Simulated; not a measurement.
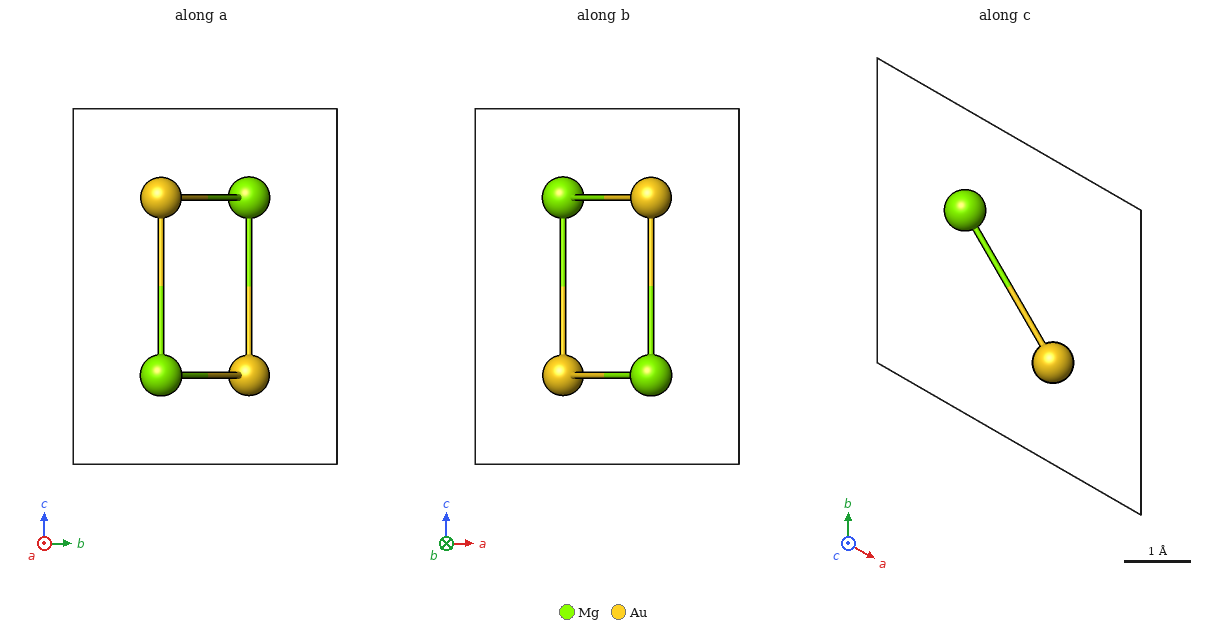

This ball-and-stick model is shown along the a axis, along the b axis and along the c axis. The edges of the conventional unit cell are marked.

Lattice parameters: a = 4.661 Å, b = 4.661 Å, c = 5.436 Å, α = 90.00°, β = 90.00°, γ = 120.00°. Put a along x and b in the xy plane.

Q: Put the structure into a POSCAR file.

A:
```
Mg Au
1.0
     4.661    0.000    0.000
    -2.331    4.037    0.000
     0.000    0.000    5.436
Mg Au
2 2
Direct
  0.3333 0.6667 0.7500
  0.6667 0.3333 0.2500
  0.3333 0.6667 0.2500
  0.6667 0.3333 0.7500
```

Its origin is a structure type filled with these elements by a generator (whether the compound takes this form wasn't checked). What is shown is the relaxed result from the program, DFT PBE, scalar-relativistic, plane waves, PAW.

The PBE cell relaxation behind this (4 atoms in its input) took 69 s of wall time on one thread of Intel Xeon Platinum 8375C (Ice Lake), with a peak memory of 0.63 GiB. The host was shared with other jobs. The program was a development build.
